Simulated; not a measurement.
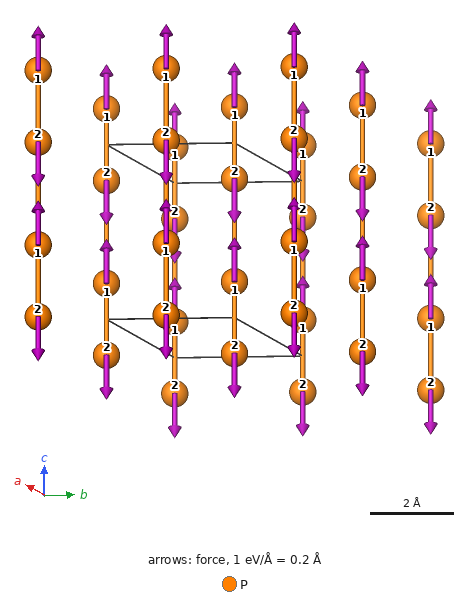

Starting geometry of crystalline P (a generated structure, set up in P6/mmm) (coarse preliminary run) with the computed forces as purple arrows. Style: ball-and-stick. Shown: the cell of the calculation, repeated 2 × 2 × 1 with one cell outlined, from a free direction.

All numbers below come from an electronic-structure code, DFT PBE, scalar-relativistic, plane waves, PAW. Settings: plane-wave cutoff 420 eV; k-point mesh 6 × 6 × 4; occupations gaussian; smearing width 0.1 eV; no spin polarisation; cell and atoms relaxed; force threshold 0.04 eV/Å; at most 70 steps.

> Is this structure relaxed? If not, where do the atoms go?

It isn't relaxed: the largest force vector, on P atoms, is 5.79 eV/Å. The atoms end up moving mostly along the starting forces (cosine between the two patterns 1.00). The largest moves relative to the cell, 0.16 Å, are those of P1 and P2. P1 goes along +c. Cell: a = b 3.101 → 2.652 Å (−14.5 %), c 4.522 → 4.844 Å (+7.1 %). Volume −21.7 %. Near-neighbour distances that change, for instance: P1–P2 1.859 → 2.310 Å, P1–P1 3.101 → 2.652 Å, P1–P2 (another image) 2.663 → 2.534 Å. The space group stays P6/mmm (No. 191). The energy falls by 1.571 eV per cell of the calculation in 9 accepted moves (12 points after the start). Largest force component: 5.8 eV/Å at the start, 0.00011 eV/Å at the end. The pressure goes from 11.67 to 0.02 GPa. The line search rejected the trial steps at points 6, 8 of the run, counted from 0. The SCF was repeated once at an unchanged geometry on a basis and grid sized afresh for the cell, which shifted the energy by less than 0.05 meV per cell of the calculation at most. The run took 7.9 s on 1 thread of Arm Neoverse V2 (shared host), peak memory 0.27 GiB.
